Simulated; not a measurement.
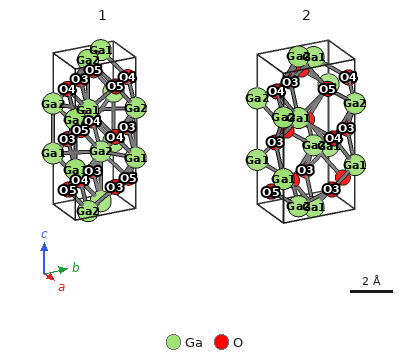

Two geometries of a crystal of Ga2O3 (a generated structure, set up in R32) (coarse preliminary run), drawn at one scale. One is the start of a relaxation, the other its converged end. Style: ball-and-stick. Shown: the conventional cell (3 times the calculation's cell), slightly off an axis. Lengths and directions refer to the drawn axes.

These are results of DFT PBE, scalar-relativistic, plane waves, PAW, not measurements. Settings: plane-wave cutoff 420 eV; k-point mesh 6 × 6 × 6; occupations gaussian; smearing width 0.1 eV; no spin polarisation; cell and atoms relaxed; force threshold 0.04 eV/Å; at most 70 steps.

Which of the two is the end point?

Structure 2 is the relaxed one. The largest moves relative to the cell, 0.30 Å, are those of Ga1 and Ga2. Ga2 goes along +c. Largest moves by element: Ga 0.30 Å, O 0.19 Å. The drawn cell changes as follows: a = b 4.162 → 4.932 Å (+18.5 %), c 7.501 → 7.438 Å (−0.8 %); the volume changes by +39.2 %. Near-neighbour distances that change, for instance: Ga1–Ga2 2.476 → 3.058 Å, Ga1–Ga2 (another image) 2.403 → 2.905 Å, Ga1–O3 1.876 → 2.127 Å, Ga1–O3 (another image) 1.868 → 1.976 Å. Bond angles that change, for instance: O3–Ga1–O4 79.3° → 98.8°, Ga1–O5–Ga2 137.9° → 120.0°, Ga1–O5–Ga2 79.9° → 90.1°. The space group stays R32 (No. 155). Over 9 accepted moves (11 points after the start) the energy falls by 1107 meV per atom. The largest force component goes from 2.1 to 0.0026 eV/Å. Pressure: 110.06 GPa at the start and 0.09 GPa at the end. At 2 points the geometry stayed and the basis and grid were re-selected for the new cell (energy shift of 87.6 meV per atom at most each time).

Cost: the PBE cell relaxation behind this (5 atoms in its input) took 58 s (wall time) on one thread of Intel Xeon Platinum 8259CL (Skylake/Cascade Lake), with a peak memory of 0.42 GiB. Command: `dft run input.yaml --threads 1 --pin off --max-ram 2560MiB --backend cpu --events-out ev --progress --plain --runs-dir out`. The host was shared, and the program was a development build.
